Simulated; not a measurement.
# Phonon calculation, with input and output: TiTe₂ (part 2 of 2)

Continued. System: TiTe₂ (P-3m1, 3 atoms in the cell). Method: DFT PBEsol, scalar-relativistic, plane waves, PAW, no spin polarisation; cutoff 420 eV, 10×12×6 k-mesh, Methfessel–Paxton smearing of 0.2 eV. It belongs to a series of runs on one base structure; here: electron-phonon coupling, resistivity and closed forms of Tc.

Geometry of the input (Å; fractional positions):
```
3.6930  0.0000  0.0000
-1.8465  3.1982  0.0000
0.0000  0.0000  6.4501
Ti 0.0000  0.0000  0.0000
Te 0.3333  0.6667  0.2674
Te 0.6667  0.3333  0.7326
```

## Log, continued
```
  k-point 0: bands = ["-46.1378", "-46.1349", "-46.1349", "-46.1340", "-46.1340", "-46.1340", "-25.5608", "-25.5596", "-25.5596", "-25.5588", "-25.5588", "-25.5573", "-25.5571", "-25.5543", "-25.5543", "-25.5539", "-25.5538", "-25.5536", "-25.5532", "-25.5532", "-25.5532", "-25.5523", "-25.5523", "-25.5515", "-25.5515", "-25.5456", "-25.5456", "-25.5446", "-25.5446", "-25.5420", "-25.5362", "-25.5362", "-25.5354", "-25.5354", "-25.5353", "-25.5347", "-25.5333", "-25.5333", "-25.5326", "-25.5326",
      "-25.5325", "-25.5323", "-25.5323", "-25.5321", "-25.5321", "-25.5319", "-25.5312", "-25.5306", "-25.5299", "-25.5281", "-25.5281", "-25.5269", "-25.5269", "-25.5267", "-25.5234", "-25.5209", "-25.5184", "-25.5184", "-25.5167", "-25.5166", "-25.5166", "-25.5162", "-25.5162", "-25.5148", "-25.5148", "-25.5140", "-22.5593", "-22.5499", "-22.5499", "-22.5423", "-22.5423", "-22.5171", "-22.5171", "-22.5078", "-22.5060", "-22.5060", "-22.4973", "-22.4960", "-22.4784", "-22.4604",
      "-22.4604", "-22.4539", "-22.4539", "-22.4538", "-1.7681", "-0.5711", "-0.5711", "-0.1506", "0.0576", "0.0576", "0.2046", "0.3926", "0.3926", "0.4125", "0.5433", "0.5433", "5.3946", "5.7241", "6.2764", "6.2764", "6.8044", "6.8044", "6.8862", "6.8862", "7.0248", "7.1685", "7.1685", "7.7376", "7.7376", "7.7536", "7.7536", "8.0833", "8.3750", "8.3750", "8.4393", "8.7494", "8.7494", "9.1895", "9.1895", "9.2426",
      "9.3539", "9.3539", "9.3795", "9.3818", "9.5909", "9.5909", "9.8753", "10.0857", "10.0857", "10.9215", "11.0129", "11.0129", "11.1967", "11.4135", "11.4164", "11.5565", "11.7443", "11.7443", "12.2613", "12.2616", "12.2616", "12.2708", "12.2727", "12.3227", "12.3227", "12.3856", "12.3856", "12.5343", "12.5343", "12.6068", "13.3092", "13.3092", "13.4262", "13.8026", "13.8026", "14.0264", "14.0264", "14.1738", "14.1758", "14.4170",
      "14.4170", "14.5143"]
  k-point 1: bands = ["-46.1378", "-46.1349", "-46.1349", "-46.1340", "-46.1340", "-46.1340", "-25.5614", "-25.5604", "-25.5596", "-25.5588", "-25.5586", "-25.5583", "-25.5581", "-25.5551", "-25.5539", "-25.5536", "-25.5534", "-25.5530", "-25.5529", "-25.5526", "-25.5524", "-25.5523", "-25.5513", "-25.5509", "-25.5503", "-25.5464", "-25.5460", "-25.5455", "-25.5440", "-25.5426", "-25.5369", "-25.5362", "-25.5360", "-25.5353", "-25.5346", "-25.5344", "-25.5341", "-25.5339", "-25.5326", "-25.5324",
      "-25.5322", "-25.5321", "-25.5321", "-25.5321", "-25.5317", "-25.5316", "-25.5310", "-25.5306", "-25.5299", "-25.5285", "-25.5283", "-25.5274", "-25.5274", "-25.5271", "-25.5233", "-25.5211", "-25.5183", "-25.5180", "-25.5164", "-25.5164", "-25.5163", "-25.5163", "-25.5162", "-25.5148", "-25.5147", "-25.5141", "-22.5593", "-22.5499", "-22.5499", "-22.5423", "-22.5423", "-22.5171", "-22.5171", "-22.5078", "-22.5060", "-22.5060", "-22.4974", "-22.4960", "-22.4784", "-22.4604",
      "-22.4604", "-22.4540", "-22.4540", "-22.4538", "-1.6895", "-0.5440", "-0.4904", "-0.3090", "0.0571", "0.1146", "0.1900", "0.2729", "0.3614", "0.4382", "0.4781", "0.5537", "5.6966", "5.7135", "6.1918", "6.2857", "6.4957", "6.6696", "6.7382", "6.8771", "6.9806", "7.0489", "7.3384", "7.7588", "7.7704", "8.0011", "8.0213", "8.1386", "8.3611", "8.4245", "8.6976", "8.8562", "8.9040", "9.1285", "9.1517", "9.1696",
      "9.2119", "9.3846", "9.3936", "9.3987", "9.4010", "10.0333", "10.0565", "10.1207", "10.3164", "10.4029", "10.8348", "10.8955", "11.0999", "11.4102", "11.4131", "11.5843", "11.8172", "11.8490", "12.1494", "12.1670", "12.1689", "12.2430", "12.2611", "12.2804", "12.3051", "12.3877", "12.4865", "12.6037", "12.6089", "12.6502", "13.0812", "13.3604", "13.5291", "13.5919", "13.8086", "14.1047", "14.1057", "14.2820", "14.3073", "14.3093",
      "14.3620", "14.5018"]
  k-point 2: bands = ["-46.1378", "-46.1349", "-46.1349", "-46.1340", "-46.1340", "-46.1340", "-25.5625", "-25.5604", "-25.5604", "-25.5597", "-25.5596", "-25.5594", "-25.5586", "-25.5549", "-25.5535", "-25.5532", "-25.5525", "-25.5522", "-25.5520", "-25.5519", "-25.5519", "-25.5503", "-25.5501", "-25.5498", "-25.5486", "-25.5478", "-25.5472", "-25.5461", "-25.5443", "-25.5442", "-25.5371", "-25.5370", "-25.5364", "-25.5355", "-25.5355", "-25.5342", "-25.5339", "-25.5337", "-25.5329", "-25.5324",
      "-25.5319", "-25.5316", "-25.5316", "-25.5313", "-25.5313", "-25.5307", "-25.5307", "-25.5305", "-25.5299", "-25.5293", "-25.5290", "-25.5287", "-25.5284", "-25.5282", "-25.5228", "-25.5215", "-25.5178", "-25.5175", "-25.5164", "-25.5163", "-25.5158", "-25.5157", "-25.5156", "-25.5147", "-25.5146", "-25.5142", "-22.5593", "-22.5499", "-22.5499", "-22.5423", "-22.5423", "-22.5171", "-22.5171", "-22.5078", "-22.5060", "-22.5059", "-22.4974", "-22.4960", "-22.4784", "-22.4605",
      "-22.4604", "-22.4540", "-22.4540", "-22.4539", "-1.4617", "-0.6825", "-0.4156", "-0.3165", "0.0569", "0.1112", "0.1679", "0.1895", "0.1999", "0.3941", "0.4827", "0.5010", "5.6730", "6.1434", "6.2627", "6.3064", "6.4907", "6.5573", "6.5891", "6.5994", "6.6078", "6.9286", "7.1953", "8.1290", "8.1752", "8.2720", "8.3046", "8.4285", "8.4965", "8.5227", "8.8924", "8.9313", "8.9798", "9.0053", "9.1255", "9.1305",
      "9.2627", "9.2648", "9.4391", "9.4414", "9.5468", "9.6304", "10.1442", "10.2382", "10.3564", "10.4782", "10.7606", "10.7835", "11.0757", "11.3870", "11.4040", "11.4070", "11.6971", "11.9827", "11.9845", "11.9922", "12.0617", "12.2603", "12.3081", "12.3274", "12.3507", "12.4005", "12.4792", "12.4976", "12.6057", "12.8463", "13.2391", "13.2436", "13.2857", "13.7371", "13.8591", "13.9828", "14.0065", "14.1153", "14.3411", "14.5570",
      "14.5590", "14.5611"]
  k-point 61: bands = ["-46.1368", "-46.1355", "-46.1347", "-46.1346", "-46.1343", "-46.1336", "-25.5603", "-25.5593", "-25.5590", "-25.5579", "-25.5578", "-25.5577", "-25.5553", "-25.5552", "-25.5539", "-25.5538", "-25.5531", "-25.5529", "-25.5521", "-25.5519", "-25.5508", "-25.5506", "-25.5506", "-25.5499", "-25.5491", "-25.5485", "-25.5482", "-25.5479", "-25.5470", "-25.5446", "-25.5364", "-25.5360", "-25.5356", "-25.5348", "-25.5347", "-25.5339", "-25.5337", "-25.5336", "-25.5331", "-25.5331",
      "-25.5330", "-25.5325", "-25.5324", "-25.5321", "-25.5315", "-25.5314", "-25.5313", "-25.5300", "-25.5297", "-25.5290", "-25.5287", "-25.5286", "-25.5284", "-25.5282", "-25.5213", "-25.5193", "-25.5192", "-25.5176", "-25.5175", "-25.5171", "-25.5170", "-25.5159", "-25.5158", "-25.5157", "-25.5155", "-25.5150", "-22.5448", "-22.5442", "-22.5438", "-22.5407", "-22.5326", "-22.5298", "-22.5159", "-22.5141", "-22.5135", "-22.5073", "-22.5044", "-22.5000", "-22.4716", "-22.4639",
      "-22.4590", "-22.4583", "-22.4564", "-22.4520", "-1.3366", "-0.8456", "-0.3977", "-0.3514", "-0.1686", "-0.0926", "0.2033", "0.3191", "0.3649", "0.4065", "0.4534", "0.5810", "6.0873", "6.4710", "6.4936", "6.6630", "6.7791", "6.8223", "6.8564", "7.0391", "7.1716", "7.3425", "7.3669", "7.6722", "7.7006", "7.7984", "7.8193", "8.0263", "8.3722", "8.4006", "8.4475", "8.5622", "8.6023", "8.8013", "8.9605", "8.9713",
      "9.0060", "9.2360", "9.3299", "9.4077", "9.5015", "9.5695", "9.5985", "9.7669", "10.2088", "10.3627", "10.5100", "10.7332", "11.0212", "11.4194", "11.4672", "11.5488", "11.7063", "11.9789", "12.1414", "12.2830", "12.3139", "12.3147", "12.3647", "12.3792", "12.4009", "12.4352", "12.4738", "12.4790", "12.5366", "12.5825", "13.0836", "13.1355", "13.1714", "13.4837", "13.7139", "13.7725", "13.9082", "13.9210", "14.0490", "14.2595",
      "14.2906", "14.5267"]
--- Phonons: 9 displaced members + reference (amplitude 0.0025 Å, Σ member SCF iterations 62) ---
  symmetry images taken by strict's conditions (phonons.symmetry_images: auto; settled by the scattering of the electrons by the phonons, which is asked for)
  ASR residual: 1.377e-3 → 0.000e0 eV/Å²; symmetrization residual: 9.128e-5 eV/Å²
  largest component of a force at the reference: 1.2e-2 eV/Å
  ASR residual per site (eV/Å²): 1.38e-3 1.47e-4 1.47e-4
  Γ frequencies (cm⁻¹): 0.00 0.00 0.00 100.64 100.86 145.37 181.40 182.67 280.65
  density of states and harmonic sums: on the 20×21×10 q-mesh, interpolated from the force constants of a 2×3×1 supercell (no non-analytic term)
  largest difference from the sums on the solved wave vectors: F 1.15e-1 eV, S 1.58e-4 and C_V 4.30e-5 eV/K
  zero-point energy: 0.077833 eV/cell   skipped modes (ω ≤ 0): 3   left out of the sums: 7.94e-5 of the cell's modes: C_V's classical limit lies that fraction below 3 k_B per atom; for a crystal, a wire or a layer, F and S can be off by more, and a phonons.interpolated_qmesh denser along its periods is the remedy for the sampling
--- Electrical resistivity: potentials and phonons of a 2×3×1 supercell ---
  scattering by harmonic phonons alone, with no dipole-dipole term; scattering by other electrons, impurities, surfaces and spin disorder is left out, and so is spin–orbit coupling
  the resistivity is that of a variational response, whose dependence on the energy is improved iteratively
  at the Fermi level of each mesh (of a tensor a third of its trace):
           mesh   spin    states/(eV spin)  plasma energy (eV)         λ      λ_tr    ħω_log (meV)
       20×24×12                     0.7638              3.5301    0.3223    0.3928          16.161
        10×12×6                     0.6880              3.0444    0.2827    0.3537          16.168
          5×6×3                     0.7553              2.7412    0.2660    0.3366          16.191
  resistivity on the deck's mesh, µΩ·cm:
     T (K)       trace/3  mesh converged            xx            yy            zz    lowest order   relaxation time
     50.00      1.7838e0              no      1.4058e0      1.3273e0      2.6182e0        2.3352e0          1.7408e0
    100.00      8.7554e0              no      7.1724e0      6.6402e0      1.2454e1        9.6840e0          8.0647e0
    200.00      2.4691e1              no      1.9877e1      1.8503e1      3.5693e1        2.5634e1          2.2250e1
    300.00      3.9689e1              no      3.1646e1      2.9561e1      5.7860e1        4.0966e1          3.5664e1
    500.00      6.8097e1              no      5.3669e1      5.0483e1      1.0014e2        7.0812e1          6.1197e1
  mean free path at 50 K (of a tensor a third of its trace): 174 nm by what each carries, 132 by the Fermi surface alone
  Hall coefficient in a weak field at 50 K (a third of the trace): 3.945e-10 m³/C (as a tensor it moves by 17.9 % between the two finest meshes); by each state's relaxation time: 2.784e-10 m³/C; by a constant relaxation time: 2.853e-10 m³/C
  mean free path at 100 K (of a tensor a third of its trace): 32.3 nm by what each carries, 26.7 by the Fermi surface alone
  Hall coefficient in a weak field at 100 K (a third of the trace): 3.496e-10 m³/C (as a tensor it moves by 13.2 % between the two finest meshes); by each state's relaxation time: 2.627e-10 m³/C; by a constant relaxation time: 2.828e-10 m³/C
  mean free path at 200 K (of a tensor a third of its trace): 10.9 nm by what each carries, 9.50 by the Fermi surface alone
  Hall coefficient in a weak field at 200 K (a third of the trace): 3.250e-10 m³/C (as a tensor it moves by 11.8 % between the two finest meshes); by each state's relaxation time: 2.442e-10 m³/C; by a constant relaxation time: 2.831e-10 m³/C
  mean free path at 300 K (of a tensor a third of its trace): 6.77 nm by what each carries, 5.92 by the Fermi surface alone
  Hall coefficient in a weak field at 300 K (a third of the trace): 3.266e-10 m³/C (as a tensor it moves by 13.3 % between the two finest meshes); by each state's relaxation time: 2.453e-10 m³/C; by a constant relaxation time: 2.861e-10 m³/C
  mean free path at 500 K (of a tensor a third of its trace): 4.10 nm by what each carries, 3.46 by the Fermi surface alone
  Hall coefficient in a weak field at 500 K (a third of the trace): 3.638e-10 m³/C (as a tensor it moves by 16.2 % between the two finest meshes); by each state's relaxation time: 2.763e-10 m³/C; by a constant relaxation time: 2.951e-10 m³/C
  the resistivity times a path that all electrons share, by the Fermi surface of the deck's mesh alone (a third of the trace): 2.428e-15 Ω·m²
  not converged in the mesh (λ; λ_tr; the resistivity at 50 K by 53.98 %; the resistivity at 100 K by 50.92 %; the resistivity at 200 K by 44.38 %; the resistivity at 300 K by 38.92 %; the resistivity at 500 K by 30.40 %): between neighbouring meshes, the two finest first, λ moves by 12.29 % and 5.90 %, λ_tr by 9.96 % and 7.78 % and the resistivity by up to 53.98 % and 85.85 %; an estimate, no bound, puts it up to 9.0e-7 % above the Boltzmann equation's exact value after up to 4 iterations (at most 30 are made, fewer where the estimate is under 1.0e-6 % of each spin channel's own resistivity)
  vibrations of 6 cells: unjudged by the run; compare a larger repeat
  the changes of the potential over all sites missed a rigid shift's by 0.01 % (the site terms' by 0.23 %)
  between the force constants' wavevectors the phonons are obtained by Fourier interpolation alone: along a vector of fewer than three repeats the shortest translation of the supercell is 6.450 Å, and under 7.500 Å the phonon self-energy is left out by default: enlarge phonons.supercell (under dfpt, phonons.qmesh)
--- Superconductivity: potentials and phonons of a 2×3×1 supercell ---
  pairing by harmonic phonons, in the closed forms alone; spin fluctuations are left out, and so is spin–orbit coupling
           mesh         λ    ħω_log (meV)  μ* declared at (meV)
       20×24×12    0.3223          16.161               19.138
        10×12×6    0.2827          16.168               18.995
          5×6×3    0.2660          16.191               18.925
  λ by the species' shares of the modes' patterns: Ti 0.1434, Te 0.1789
  transition temperature on the deck's mesh (K), isotropic and anisotropic, restricted to the Fermi surface (FSR) and over the full bandwidth (FBW), and the last with the density of states resolved in a narrower window:
        μ*   McMillan   Allen–Dynes      iso. FSR      iso. FBW    aniso. FSR    aniso. FBW  narrow window
      0.08      0.359         0.363             -             -             -             -              -
      0.10      0.175         0.176             -             -             -             -              -
      0.12      0.070         0.071             -             -             -             -              -
      0.13      0.040         0.040             -             -             -             -              -
      0.14      0.021         0.021             -             -             -             -              -
      0.16      0.004         0.004             -             -             -             -              -
      0.20      0.000         0.000             -             -             -             -              -
  not judged without the Eliashberg equations: between neighbouring meshes, the two finest first, λ moves by 12.29 % and 5.90 %
  vibrations of 6 cells: unjudged by the run; compare a larger repeat
  the changes of the potential over all sites missed a rigid shift's by 0.01 % (the site terms' by 0.23 %)
  between the force constants' wavevectors the phonons are obtained by Fourier interpolation alone: along a vector of fewer than three repeats the shortest translation of the supercell is 6.450 Å, and under 7.500 Å the phonon self-energy is left out by default: enlarge phonons.supercell (under dfpt, phonons.qmesh)
```

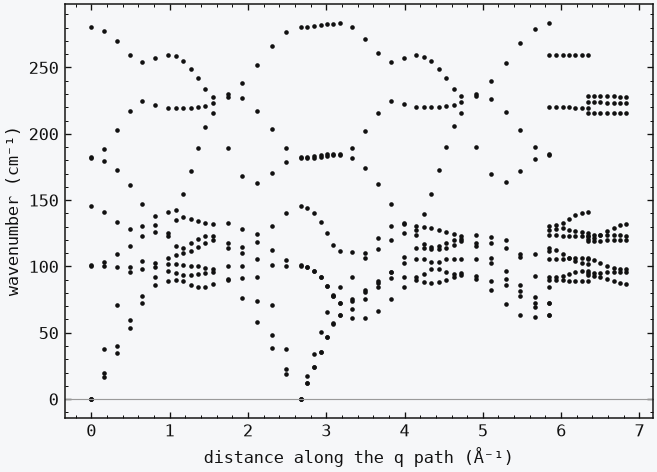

*Phonon frequencies along the path of the input (imaginary ones negative).*

The highest is 283 cm⁻¹; no branch is clearly imaginary on this path.

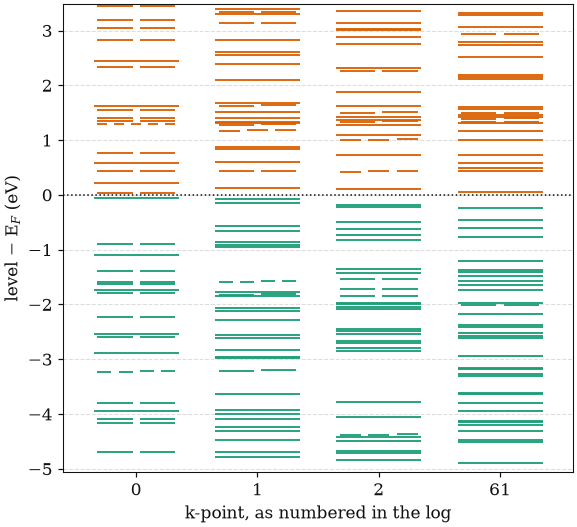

*Kohn–Sham levels near the Fermi level (dotted) at the few k-points that the log prints; levels within 0.02 eV of each other stand side by side.*

The system is metallic on the full mesh.

Cost: the PBEsol phonon run behind this needed 12 min of wall time on 8 threads of Arm Neoverse V2, with a peak memory of 7 GiB. Command: `dft run input.yaml --threads 8 --pin off --max-ram 15360MiB --backend cpu --events-out ev --progress --plain --runs-dir out`. The host was shared, and the program was a development build.
